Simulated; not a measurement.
```yaml
crystal:
  lattice:
    - [4.13117, 0.00000, 0.00000]
    - [-2.06558, 3.57770, 0.00000]
    - [0.00000, 0.00000, 11.27138]
  atoms:
    - { symbol: Eu, position: [0.00000, 0.00000, 0.00000] }
    - { symbol: S, position: [0.33333, 0.66667, 0.12212] }
    - { symbol: S, position: [0.66667, 0.33333, 0.37788] }
    - { symbol: Eu, position: [0.00000, 0.00000, 0.50000] }
    - { symbol: S, position: [0.33333, 0.66667, 0.62212] }
    - { symbol: S, position: [0.66667, 0.33333, 0.87788] }
```

Space group P-3m1; started from the CdI2 prototype, which need not be the ambient phase; no Hubbard U on the f states and no spin–orbit coupling; spin-polarised.

All numbers below come from DFT PBE, scalar-relativistic, plane waves, PAW.

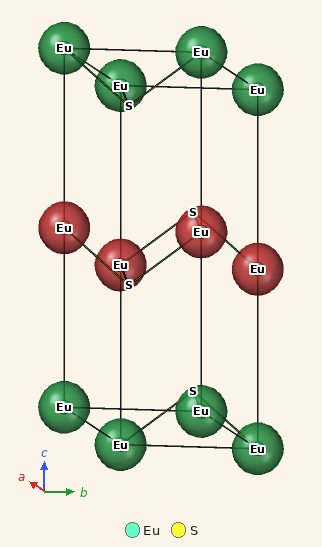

EuS$_{2}$. Isosurfaces of the spin density at +0.5 (green) and −0.5 e/Å³ (red), seen at an oblique angle. Sticks mark near contacts.

Core electrons are frozen (PAW), and the valence fields are smoothed inside the atomic spheres.

> Describe the spin distribution.

The largest spin moments sit on Eu: +6.2 μB and −6.2 μB in one cell of 6 atoms, with smaller moments on other sites: S (±0.43 μB): antiferromagnetic in this solution, which needn't be the ground state, with nearest magnetic neighbours parallel and the sign changing further off. The cell of the calculation (6 atoms) carries 0.0 μB of net spin moment.

Time and hardware: the run behind this (6 atoms in its input, 2 SCF iterations) needed 2.3 min of wall time on 2 threads of Arm Neoverse V1, with a peak memory of 1.4 GiB. Launch command: `dft run input.yaml --threads 2 --pin off --max-ram 2662MiB --backend cpu --events-out ev --progress --plain --runs-dir out`. The host was shared with other jobs. The program was a development build.
